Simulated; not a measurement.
# Band-structure calculation, with input and output: In

In (Fd-3m, 2 atoms in the cell), computed with DFT, PBEsol, PAW with the program's default frozen-core files, scalar-relativistic, no spin polarisation.

Its volume is 0.52 times that of the source entry. It belongs to a series of runs on one base structure; here: volume scaled by 0.52, PAW files. Figures and captions count atoms from 1; the log counts them from 0 in places.

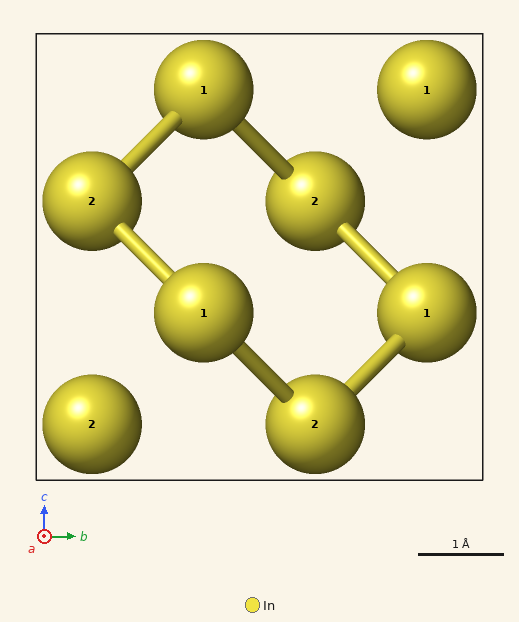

The input geometry (ball-and-stick view of the cell 4 times as large as that of the calculation, set on its symmetry axes, along the a axis; atoms are numbered from 1 in the order of the input). An atom can appear more than once, as a periodic image. Near neighbours in the periodic cell (some may lie outside the picture): In has 4 In at 2.29 Å.

## Input file
```yaml
crystal:
  lattice:
    - [0.0, 2.640036156, 2.640036156]
    - [2.640036156, 0.0, 2.640036156]
    - [2.640036156, 2.640036156, 0.0]
  atoms:
    - { symbol: In, position: [-0.125, -0.125, -0.125] }
    - { symbol: In, position: [0.125, 0.125, 0.125] }
kpoints:
  mp_grid: { grid: [10, 10, 10] }
  band_path:
    path:
      - [0.0, 0.0, 0.0]
      - [0.5, 0.0, 0.5]
      - [0.625, 0.25, 0.625]
      - [0.375, 0.375, 0.75]
      - [0.0, 0.0, 0.0]
      - [0.5, 0.5, 0.5]
      - [0.5, 0.25, 0.75]
      - [0.5, 0.0, 0.5]
    npoints: 8
scf:
  occupations: { method: fermi_dirac, width: 0.08 }
hamiltonian:
  xc: pbesol
  pseudopotentials: { kind: paw }
output:
  forces: true
  stress: true
  eigenvalues: true
  populations: true
  dos: { projected: true, de: 0.2, e_range: [-14, 8] }
```

Machine: 1 thread of Arm Neoverse V1, 24 GiB of memory available, shared host.

Run as:
```bash
dft run input.yaml --threads 1 --pin off --max-ram 2048MiB --backend cpu --events-out ev --progress --plain --runs-dir out
```

## Log
```
Engine: dft, aarch64-unknown-linux-gnu
Pseudopotentials: kind: paw
Pseudopotential: In, paw, valence charge 13, recommended cutoff 420 eV (normal), In.paw
Functional definition: PBEsol
  exchange = pbesol_x
  correlation = pbesol_c
Crystal: 2 atoms, lattice volume = 36.801 Å³
Basis set: ecut = 420 eV, 725 PW (Γ), exchange–correlation on 50×50×50 points (8 copies of the dense FFT grid, shifted against one another)
Bands: 17, of which v1, the nominal top of the filled ones, is band 13 counted from 1 (12 counted from 0)
Symmetry: 48 space group operations
Space group: Fd-3m (ITA 227), of the structure as read, at distance tolerance 3.3e-5 Å
k-points: 47 of 1000
Non-local potential: In, projectors of the file, l = 0: 2, l = 1: 2, l = 2: 2, l = 3: 2
PAW form: soft (Blöchl's): semilocal exchange-correlation on the pseudo side does not see the compensation charge
PAW frozen core: In, regenerated for the run's functional, and the local potential with it (the file was generated under x = pbe(κ = 0.804, μ = 0.2195149727645171), c = pbe(β = 0.06672455060314922))
PAW one-centre angular grid: In, 590 points (default); XC on 64 Gauss nodes
Initial density: superposition of atomic densities (neutral atoms: chi_scale 0, normalization atom), corrected by the library's trained network
Initial wavefunctions: pseudopotential atomic-orbital guess
Functional: x = pbesol(κ = 0.804, μ = 0.12345679012345678), c = pbesol(β = 0.046)
SCF iter   1: F=—  HF=-11044.777562 eV  |F-HF|=—  |Δ(HF+E_count)|=         —  Δρ=2.28e-3  dr2=1.26e-3  ethr=1.77e-3  ⟨swp⟩=6.0  Hψ=3999  notcnv=0
preconditioner: auto → Kerker (q_TF=auto, 2.575 Å⁻¹)  [metal: Δε(μ)=0.036 eV  Ē_g=19.296 eV  σ=0.080 eV  W_gap=0.11  n_scr=14 (ndim 8)  ℏωp=31.2 eV  f_vac=0.000  D(μ)=0.84/eV (n_scr^D=0)]
SCF iter   2: F=—  HF=-11044.777391 eV  |F-HF|=—  |Δ(HF+E_count)|=   1.71e-4  Δρ=1.06e-3  dr2=2.81e-4  ethr=4.85e-6  ⟨swp⟩=2.1  Hψ=1768  notcnv=0
SCF iter   3: F=—  HF=-11044.777472 eV  |F-HF|=—  |Δ(HF+E_count)|=   8.10e-5  Δρ=4.49e-4  dr2=7.08e-5  ethr=1.08e-6  ⟨swp⟩=2.0  Hψ=1355  notcnv=0  defer=2
SCF iter   4: F=—  HF=-11044.777487 eV  |F-HF|=—  |Δ(HF+E_count)|=   1.55e-5  Δρ=1.16e-4  dr2=5.65e-6  ethr=2.72e-7  ⟨swp⟩=2.1  Hψ=1145  notcnv=0  defer=2
SCF iter   5: F=—  HF=-11044.777487 eV  |F-HF|=—  |Δ(HF+E_count)|=   2.44e-8  Δρ=3.08e-5  dr2=6.61e-7  ethr=2.17e-8  ⟨swp⟩=2.0  Hψ=1314  notcnv=0  defer=2
SCF iter   6: F=-11044.777487 eV  HF=-11044.777487 eV  |F-HF|=4.00e-9  |Δ(HF+E_count)|=   1.40e-7  Δρ=4.73e-6  dr2=9.01e-9  ethr=3.85e-10  ⟨swp⟩=6.4  Hψ=3790  notcnv=0
SCF 1 converged in 6 iterations: F = -11044.777487 eV  dr2 = 9.01e-9
  greatest PAW one-centre occupation: 0.981 electrons in one spin orbital (limit 2), on the In atom at site 1 (counted from 0), in its partial waves of l = 2
```

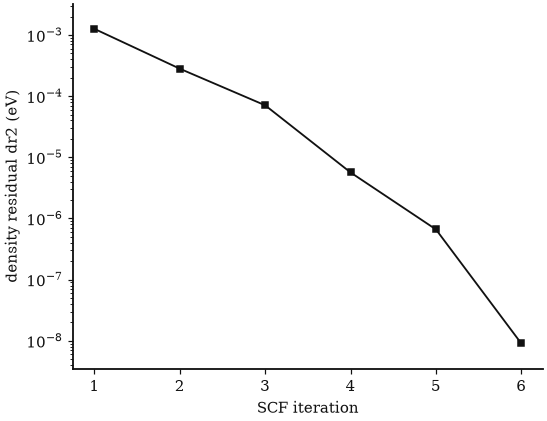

Convergence of the self-consistent field: density residual dr2 against the SCF iteration. The residual falls at every step.

```
NSCF: frozen V_eff on 57 k-points
SCF converged after 6 iterations
Free energy (F): -11044.777487 eV
Harris-Foulkes:  -11044.777487 eV  (|F-HF|=4.00e-9)
Internal energy: -11044.760352 eV  (E = F + TS)
E sigma→0 (E₀):  -11044.768919 eV
Entropy (-TS):   -0.017135 eV (-8.567 meV/atom)
Fermi energy:    15.465281 eV
--- Per-component energies (eV) ---
  E_band       = 58.842873
  E_kinetic    = 507.512981
  E_local      = -2035.854276  (includes V_loc(G=0)·N_el)
  E_nonlocal   = 735.851245
  E_hartree    = 831.583409
  E_xc         = -438.864339
  E_vxc        = -214.823914  (∫ρ·V_xc dr)
  E_paw        = -8162.732166  (= ΣΔE_a)
  E_vpaw       = -597.005573  (= ΣTr[D̂ρ^β])
  E_aug_tail   = 0.000050  (compensation charges beyond the density's cutoff)
  E_ewald      = -2482.729061
  E_core_change = 0.471805  (= ΣΔE_core)
  E_smearing   = -0.017135  (= −TS)
  E_closure    = 0.000000  (closes the sum)
  Σ components = -11044.777487   (vs F -11044.777487, Δ=0.00e0)
--- Forces (eV/Å), atoms counted from 1 ---
  atom   1  In     0.00000000     0.00000000     0.00000000
  atom   2  In     0.00000000    -0.00000000     0.00000000
  max |Σ_I F_I| component: 6.01e-17 eV/Å
--- Stress (GPa, compression-positive) ---
       94.153478      -0.000000      -0.000000
        0.000000      94.153478       0.000000
       -0.000000       0.000000      94.153478
  P = ⅓ Tr σ = 94.1535 GPa (941.535 kbar)
--- Band table (eV; the first three rows and the last of 47) ---
  k-point 0: bands = ["-1.3911", "-1.3911", "-1.3911", "-1.2674", "-1.2674", "0.5515", "0.5515", "0.5515", "1.1015", "1.1015", "2.9966", "20.8687", "20.8687", "20.8687", "21.7732", "21.7732", "21.7732"]
  k-point 1: bands = ["-1.4735", "-1.4735", "-1.3851", "-1.1592", "-1.1592", "0.5095", "0.5269", "0.5269", "1.1155", "1.1155", "3.1988", "18.3996", "20.0465", "20.0465", "22.3005", "22.6423", "22.6423"]
  k-point 2: bands = ["-1.5498", "-1.5498", "-1.3713", "-1.0243", "-1.0243", "0.4033", "0.4852", "0.4852", "1.1386", "1.1386", "3.8011", "15.4601", "19.0719", "19.0719", "22.1055", "23.3739", "23.3739"]
  k-point 46: bands = ["-1.7890", "-1.7890", "-0.8563", "-0.8563", "-0.2330", "-0.2330", "0.0891", "0.0891", "1.4042", "1.4042", "9.7453", "9.7453", "12.6994", "12.6994", "22.4957", "22.4957", "25.8247"]
--- Löwdin populations: 2 sites ---
  site symbol       q [e]
     0     In     12.9656
     1     In     12.9656
  spilling = 0.002644 (of n_electrons = 26.000000)
```

## File dos.tsv
```
# E-E_F[eV]	g_bin_mean(E)[states/eV]	N(E)
# format = dft-dos/2
# fermi_ev = 15.465281
# fermi_mp_grid = 10 10 10
# fermi_mp_shift = 0 0 0
# tetrahedron_fermi_ev = 15.524286
# g_bin_mean(E): the states in a bin one row spacing wide, centred on E, divided by that spacing. States that the method places at a single energy (under output.dos.method: tetrahedron, those of a tetrahedron whose four corners have one energy) are counted whole in the row whose bin holds that energy (on the edge of two bins, in the lower row). The sum of g_bin_mean over a run of rows, times the row spacing, is the number of states from half a spacing under the first of them to half a spacing over the last (a plain sum, not the trapezoid rule).
-14.000000	2.441136e0	2.000000e1
-13.800000	0.000000e0	2.000000e1
-13.600000	0.000000e0	2.000000e1
-13.400000	0.000000e0	2.000000e1
-13.200000	0.000000e0	2.000000e1
-13.000000	0.000000e0	2.000000e1
-12.800000	0.000000e0	2.000000e1
-12.600000	0.000000e0	2.000000e1
-12.400000	1.732718e-2	2.000023e1
-12.200000	8.157047e-2	2.001123e1
-12.000000	1.133405e-1	2.003014e1
-11.800000	1.439458e-1	2.005645e1
-11.600000	1.607880e-1	2.008675e1
-11.400000	1.839402e-1	2.012120e1
-11.200000	2.059934e-1	2.016039e1
-11.000000	2.211952e-1	2.020312e1
-10.800000	2.364691e-1	2.024888e1
-10.600000	2.534796e-1	2.029781e1
-10.400000	2.717845e-1	2.035033e1
-10.200000	2.873604e-1	2.040639e1
-10.000000	3.012767e-1	2.046519e1
-9.800000	3.165077e-1	2.052696e1
-9.600000	3.323269e-1	2.059182e1
-9.400000	3.494654e-1	2.065997e1
-9.200000	3.676157e-1	2.073165e1
-9.000000	3.876419e-1	2.080711e1
-8.800000	4.116046e-1	2.088686e1
-8.600000	4.508145e-1	2.097246e1
-8.400000	5.242298e-1	2.106899e1
-8.200000	5.647529e-1	2.118273e1
-8.000000	5.255144e-1	2.128995e1
-7.800000	5.204788e-1	2.139227e1
-7.600000	4.983326e-1	2.149732e1
-7.400000	4.255365e-1	2.158974e1
-7.200000	3.929056e-1	2.167026e1
-7.000000	3.869734e-1	2.174801e1
-6.800000	3.909922e-1	2.182537e1
-6.600000	3.217082e-1	2.189970e1
-6.400000	2.346255e-1	2.195436e1
-6.200000	2.321174e-1	2.199773e1
-6.000000	2.497750e-1	2.204704e1
-5.800000	2.804443e-1	2.209938e1
-5.600000	4.243423e-1	2.216509e1
-5.400000	7.155126e-1	2.227678e1
-5.200000	1.005358e0	2.245309e1
-5.000000	7.764745e-1	2.264488e1
-4.800000	5.926872e-1	2.277528e1
-4.600000	4.827206e-1	2.288199e1
-4.400000	4.128981e-1	2.297049e1
-4.200000	3.810995e-1	2.304916e1
-4.000000	3.665477e-1	2.312368e1
-3.800000	3.532942e-1	2.319608e1
-3.600000	3.082565e-1	2.326171e1
-3.400000	3.941008e-1	2.332741e1
-3.200000	5.817236e-1	2.342695e1
-3.000000	7.433504e-1	2.355526e1
-2.800000	7.172830e-1	2.371406e1
-2.600000	6.824740e-1	2.384675e1
-2.400000	7.022479e-1	2.398768e1
-2.200000	6.674438e-1	2.412378e1
-2.000000	6.869409e-1	2.425602e1
-1.800000	7.388580e-1	2.440316e1
-1.600000	7.692539e-1	2.454962e1
-1.400000	8.975604e-1	2.471345e1
-1.200000	9.401146e-1	2.489972e1
-1.000000	9.568425e-1	2.509717e1
-0.800000	8.842456e-1	2.527736e1
-0.600000	8.565841e-1	2.545103e1
-0.400000	8.413346e-1	2.562055e1
-0.200000	8.332666e-1	2.578822e1
0.000000	8.076153e-1	2.595260e1
0.200000	7.808831e-1	2.611139e1
0.400000	7.552163e-1	2.626499e1
0.600000	7.350700e-1	2.641362e1
0.800000	7.352744e-1	2.656026e1
1.000000	7.277578e-1	2.670711e1
1.200000	7.070311e-1	2.685094e1
1.400000	6.704164e-1	2.698902e1
1.600000	6.264949e-1	2.711872e1
1.800000	5.992007e-1	2.724071e1
2.000000	5.621041e-1	2.735771e1
2.200000	4.750427e-1	2.746334e1
2.400000	3.858653e-1	2.754711e1
2.600000	3.483994e-1	2.762071e1
2.800000	2.979748e-1	2.768554e1
3.000000	2.573579e-1	2.774057e1
3.200000	2.250095e-1	2.778875e1
3.400000	1.952291e-1	2.783071e1
3.600000	2.084418e-1	2.786698e1
3.800000	2.806541e-1	2.791705e1
4.000000	3.718276e-1	2.798279e1
4.200000	4.556234e-1	2.806488e1
4.400000	5.682467e-1	2.816641e1
4.600000	6.935555e-1	2.829367e1
4.800000	7.559278e-1	2.844030e1
5.000000	7.802551e-1	2.859259e1
5.200000	8.656066e-1	2.875702e1
5.400000	9.714085e-1	2.893843e1
5.600000	1.264730e0	2.915652e1
5.800000	1.504395e0	2.945527e1
6.000000	1.178000e0	2.971397e1
6.200000	1.005802e0	2.993507e1
6.400000	8.079812e-1	3.011455e1
6.600000	6.773883e-1	3.026356e1
6.800000	5.252653e-1	3.038417e1
7.000000	5.408023e-1	3.048853e1
7.200000	5.504605e-1	3.058996e1
7.400000	9.591091e-1	3.073246e1
7.600000	1.630157e0	3.099419e1
7.800000	1.667380e0	3.134238e1
8.000000	1.232574e0	3.163530e1
```

## File populations.tsv
```
# site	symbol	l	j	q
# orbitals = lowdin
# n_electrons = 26.000000
# spilling = 0.002644
0	In	0_5S	-	0.875415
0	In	1_5P	-	2.155397
0	In	2_4D	-	9.934811
1	In	0_5S	-	0.875415
1	In	1_5P	-	2.155397
1	In	2_4D	-	9.934811
```

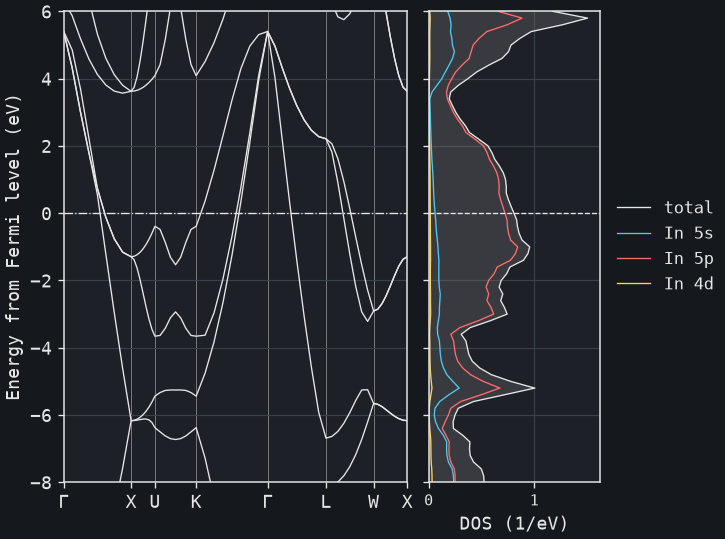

Band structure along Γ–X–U–K–Γ–L–W–X and density of states (projected on Löwdin-orthogonalised atomic shells), with energies from the Fermi level. Bands cross the Fermi level: a metal at this level of theory.

## Summary

```tsv
quantity	value
outcome	converged
space group (tolerance 0.01 Å)	Fd-3m (227)
electrons treated	26
free energy	−11044.7775 eV
Fermi energy	15.465 eV
pressure	94.15 GPa
electronic character	metal
largest force (length of the vector)	under 0.001 eV/Å
wall time	3.3 s
peak memory	0.3 GiB
```

## Notes

The cell is under a pressure of 94 GPa at this level, so it is not at its volume of zero pressure.
